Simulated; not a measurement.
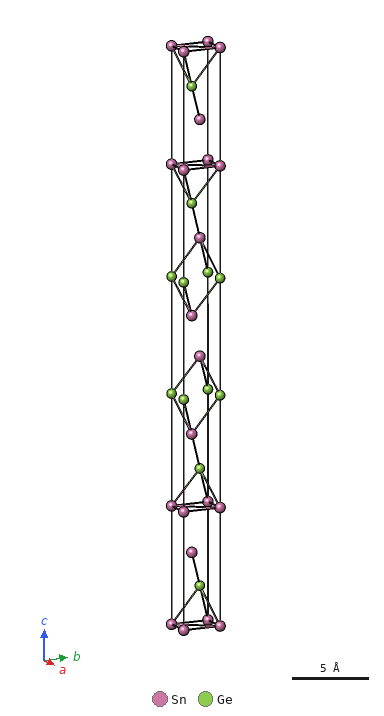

Structure drawing (ball-and-stick), viewed slightly off an axis. Atoms at the boundary of the conventional unit cell (the box) are drawn once for each face, edge or corner they touch. Cell: a = 3.34 Å, b = 3.34 Å, c = 38.56 Å, α = 90.00°, β = 90.00°, γ = 120.00°.

The initial geometry was a structure type filled with these elements by a generator (whether the compound takes this form wasn't checked). Earlier steps of the study may have refined or changed the cell and positions. It was run through an electronic-structure code as a DFT input.

Question: What structure is drawn here?

Answer: Its composition is Sn3Ge2. The space group is R-3m (No. 166); the lattice is rhombohedral (trigonal R). Content of the cell: 9 Sn, 6 Ge (Z = 3). With all contacts inside bonding distance counted, the coordination numbers are Sn 9 to 12 (mean 10.0) and Ge 6.

The calculation used DFT PBE, scalar-relativistic, plane waves, PAW, with plane waves up to 420 eV, k-points about 0.18 Å⁻¹ apart, Gaussian smearing of 0.1 eV, no spin polarisation.

Question: What does the calculation say: metal or gapped?

Answer: No gap: in this calculation bands cross the Fermi level.

Question: How are the electrons shared out in a Bader analysis?

Answer: Sn +0.07 to +0.12 e; Ge -0.13 e.

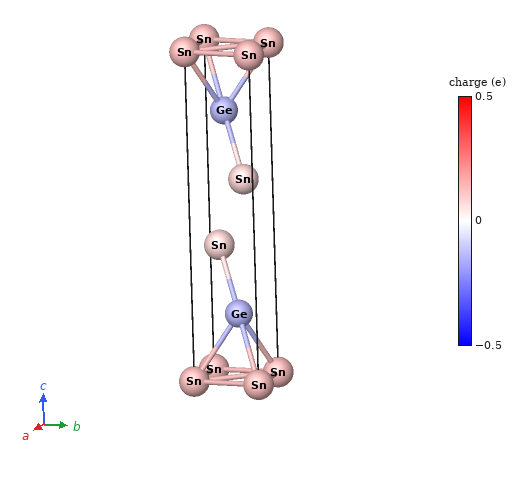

The atoms coloured by those charges. The run's cell of 5 atoms is drawn in a reduced setting, so axes and origin can differ from the first picture.

Question: Is the structure relaxed at this level of theory?

Answer: Yes. The largest force is 0.01 eV/Å. The pressure is 0.0 GPa, close to zero.

The PBE single point behind this (5 atoms in its input) needed 4.9 min (wall time) on one thread of AMD EPYC 7R43 (Zen 3), with a peak memory of 1.4 GiB. Launch command: `dft run input.yaml --threads 1 --pin off --max-ram 2560MiB --backend cpu --events-out ev --progress --plain --runs-dir out`. The host was shared, and the program was a development build.
